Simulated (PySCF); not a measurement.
Consider C3H6OSr (charge +2).

```yaml
atoms:
  - { symbol: Sr, position_ang: [-0.8466, -3.7082, -1.0571] }
  - { symbol: C, position_ang: [0.7743, -0.5738, -3.7460] }
  - { symbol: C, position_ang: [0.2439, -1.9414, -3.8923] }
  - { symbol: C, position_ang: [0.1690, -2.5626, -5.2275] }
  - { symbol: O, position_ang: [-0.1469, -2.5787, -2.8786] }
  - { symbol: H, position_ang: [0.4392, 0.0715, -4.5732] }
  - { symbol: H, position_ang: [1.8751, -0.6343, -3.8534] }
  - { symbol: H, position_ang: [0.5369, -0.1255, -2.7738] }
  - { symbol: H, position_ang: [0.0557, -3.6527, -5.1831] }
  - { symbol: H, position_ang: [-0.7179, -2.1354, -5.7360] }
  - { symbol: H, position_ang: [1.0292, -2.2768, -5.8519] }
```

Geometry: PBE0-D3(BJ)/def2-SVP; core potentials replace the inner electrons of Sr.

Theory: PySCF 2.14.0, PBE0-D3(BJ)/def2-TZVP, SCF density, gas phase, scalar-relativistic core potentials on the heavy atoms.

What will maps of the electron density and electron localisation function show?

Answer. C–O (1.26 Å): ρ is about 3 e/Å³ halfway; the ELF peaks at about 0.90 between the atoms: a polar covalent bond.
C–C (1.47 Å): ρ is about 1.9 e/Å³ halfway; the ELF peaks at about 0.95 between the atoms (localised, covalent bonding).
Sr–O (2.25 Å): ρ at the midpoint is about 0.4 e/Å³; the ELF is about 0.10 at the midpoint (an ionic contact with no shared pair).

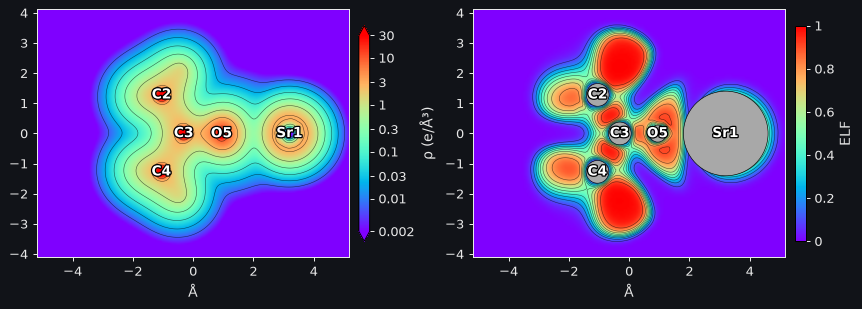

Computed electron density and electron localisation function on the plane of atoms C2, C3 and C4, in this order. Grey discs cover the atomic cores in the ELF map. 

Timing: the PySCF run behind this (11 atoms in its input) took 95 s on one thread of Intel Xeon at 2.5 GHz, with a peak memory of 0.61 GiB. The host was shared, so the time is rough.
